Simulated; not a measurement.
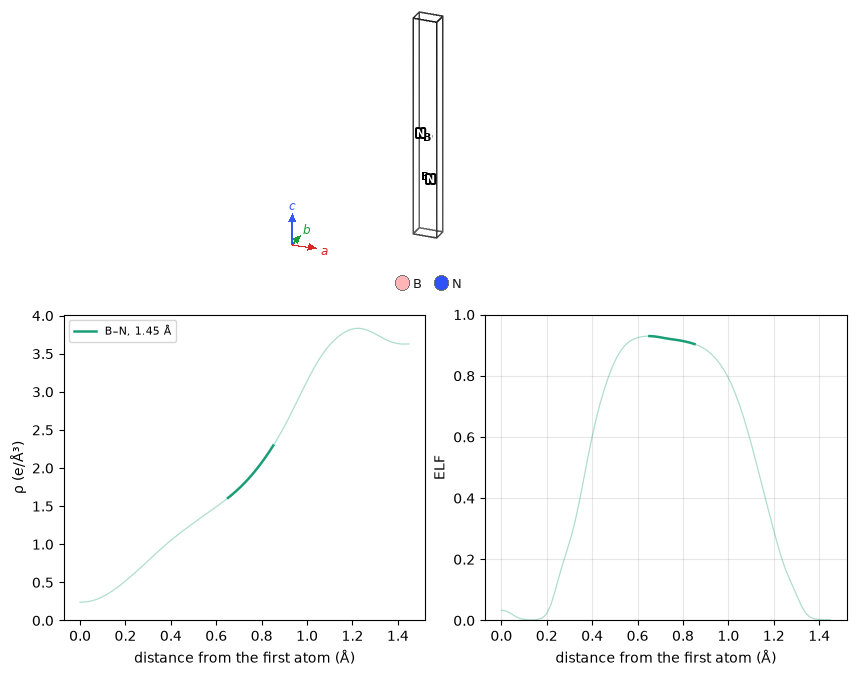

Figure 1: BN (slab). Valence electron density and electron localisation function along straight lines between neighbouring atoms. Thin, pale parts lie inside the atomic spheres. The structure is drawn too.

Method: DFT PBE+D3(BJ), scalar-relativistic, plane waves, PAW.

In a PAW calculation such maps are meaningful between the atoms, not at the nuclei.

Input file:

```
crystal:
  lattice:
    - [2.5088397685, 0.0, 0.0]
    - [-1.2544198843, 2.1727189736, 0.0]
    - [0.0, 0.0, 17.5]
  atoms:
    - { symbol: B, position: [0.3333333333, 0.6666666667, 0.2571428571] }
    - { symbol: "N", position: [0.6666666667, 0.3333333333, 0.2570845068] }
    - { symbol: B, position: [0.5, 1.3333333333, 0.4544434942] }
    - { symbol: "N", position: [0.1666666667, 1.6666666667, 0.4544951198] }
basis:
  ecutwfc: 420
kpoints:
  mp_grid: { grid: [12, 12, 1] }
hamiltonian:
  xc: pbe
  dispersion: d3bj
scf:
  occupations: { method: gaussian, width: 0.05 }
output:
  forces: true
  eigenvalues: true
  write_density: true
  write_potential: true
  elf: true
  volumetric_format: npy
relax:
  adjacent_minimum: "off"
  f_tol: 0.003
  max_steps: 20
  constraints: [{ site: 0 }, { sites: [1, 2, 3], fix: xy }]
efield:
  axis: 3
  dipole_correction: true
  ramp_width: 0.04
```

Run with:

```sh
dft run input.yaml --threads 1 --pin off --max-ram 3072MiB --backend cpu --events-out ev --progress --plain --runs-dir out
```

The fields are those of the relaxed geometry.

**What can be read from the curves?**

B–N (1.45 Å): the density is about 1.8 e/Å³ at the midpoint; the ELF peaks at about 0.95 between the atoms; a shared but strongly polarised pair.

A run of the PBE+D3(BJ) relaxation behind this (4 atoms in its input) took 41 s of wall time on one thread of Intel Xeon Platinum 8259CL (Skylake/Cascade Lake), with a peak memory of 0.46 GiB. The host was shared, so the time is rough. The program was a development build.
